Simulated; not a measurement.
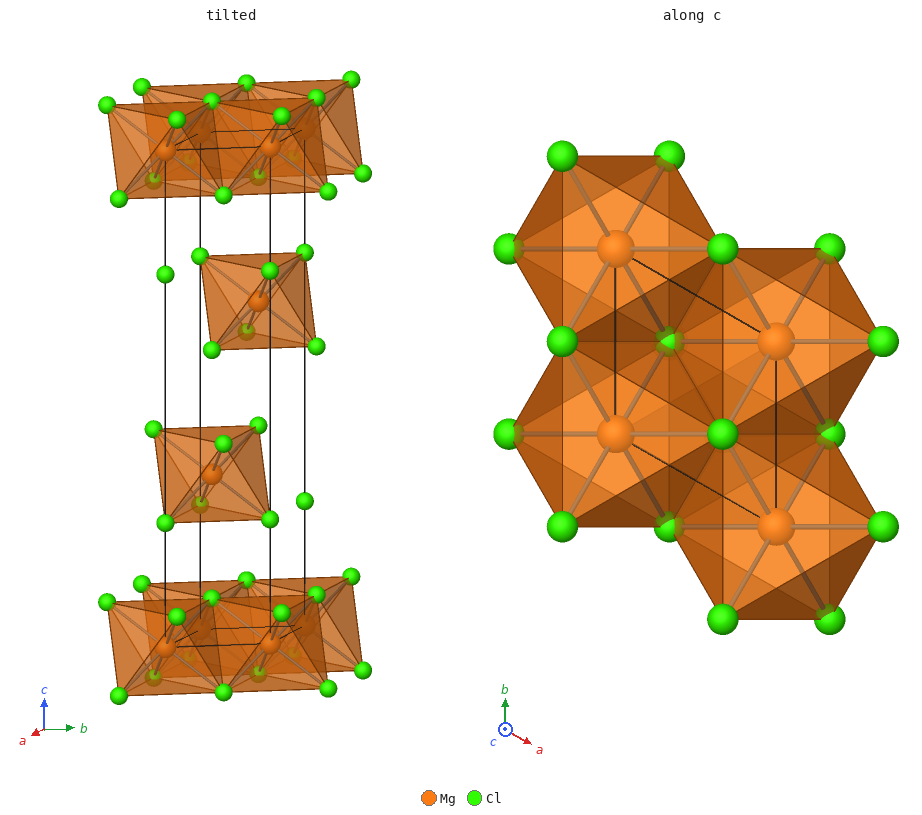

The image is a polyhedral drawing of a crystal, viewed slightly off an axis and along the c axis. One conventional unit cell is framed, with atoms on its boundary repeated. A few atoms beyond the faces are included. Cell: a = 3.70 Å, b = 3.70 Å, c = 17.54 Å, α = 90.00°, β = 90.00°, γ = 120.00°.

The model is a generated cell, made by putting these elements into a known structure type (the compound may or may not exist in this form); its atoms and cell weren't optimised. A calculation with the program used it as input.

> Notes on the structure:

The formula is MgCl2. The atoms follow space group R-3m (No. 166); the Bravais lattice is rhombohedral (trigonal R). It adopts the structure known as cadmium chloride (CdCl₂) type. With Z = 3, the cell contains 3 Mg, 6 Cl. The polyhedra are MgCl6 octahedra; they share edges. Mg bonds to six Cl in an octahedral arrangement at about 2.6 Å. About every Cl there are three Mg in a trigonal pyramidal arrangement at about 2.6 Å.

All computed values are from the program, DFT, PAW plane waves, PBE. Settings: 420 eV cutoff, k-points about 0.26 Å⁻¹ apart, Fermi-Dirac smearing of 0.032 eV, no spin polarisation.

> Metal or not?

An insulator at this level, with a gap of 4.97 eV on the k-mesh.

> State the Bader charges by element.

Mg +1.71 e; Cl -0.85 e.

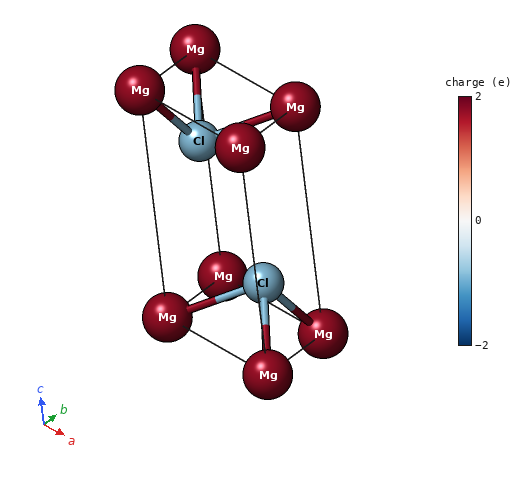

The atoms coloured by those charges. The run's cell of 3 atoms is drawn, so axes and origin can differ from the first picture.

> Does this geometry sit at a stationary point of the energy?

No. The largest force is 0.76 eV/Å, on Cl. The pressure is -2.2 GPa, so the cell would contract.

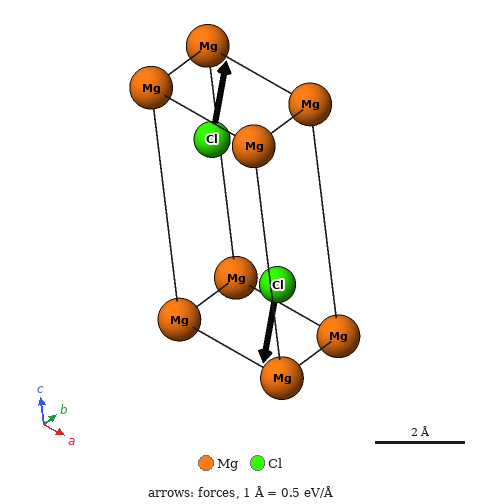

The forces as arrows. The run's cell of 3 atoms is drawn, so axes and origin can differ from the first picture.

Time and hardware: the run behind this (3 atoms in its input) took 18 s of wall time on one thread (processor not recorded). The program was a development build.
